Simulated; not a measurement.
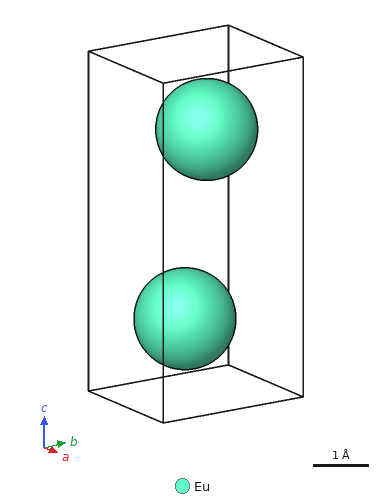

An orthographic spheres-only view of the structure, slightly off an axis. The wireframe shows the conventional unit cell. Cell: a = 3.98 Å, b = 3.98 Å, c = 6.28 Å, α = 90.00°, β = 90.00°, γ = 120.00°.

Source of the structure: a structure type filled with this element by a generator (whether the element takes this form wasn't checked). Earlier steps of the study may have refined or changed the cell and positions. It was run through an electronic-structure code as a DFT input.

**In words:**

The element is europium. Symmetry: P6_3/mmc (No. 194), primitive hexagonal lattice. In terms of structure types, this is hexagonal close-packed (Mg type). The cell holds two atoms. Each Eu atom is coordinated by twelve Eu in an anticuboctahedral arrangement at about 3.9 to 4.0 Å.

Setup: DFT r2SCAN, scalar-relativistic, plane waves, PAW; 500 eV cutoff, Brillouin-zone sampling on a 12×12×8 mesh, Gaussian smearing of 0.05 eV, collinear spins.

**Which atoms carry magnetic moments in this run, and how do they order?**

The state reached is ferromagnetic. Sizes: Eu 7.5 μB; net moment 16.5 μB in the run's cell of 2 atoms.

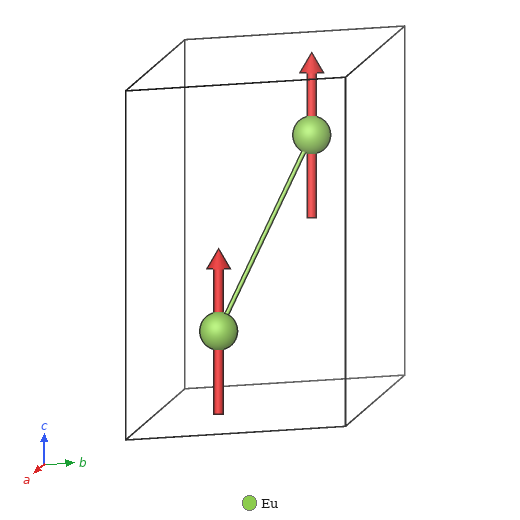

Site moments above 0.25 μB as arrows, small induced ones on non-metal atoms left out (red along the largest or up, blue against, purple across). The run's cell of 2 atoms is drawn.

**What is the band gap, if any?**

No gap: in this calculation bands cross the Fermi level.

**Is the structure in equilibrium?**

Yes. All forces vanish to within 0.01 eV/Å. The pressure is 0.0 GPa, close to zero.

Run time: the run behind this (2 atoms in its input, 2 SCF iterations) needed 2.9 min (wall time) on 2 threads (processor not recorded). The program was a development build.
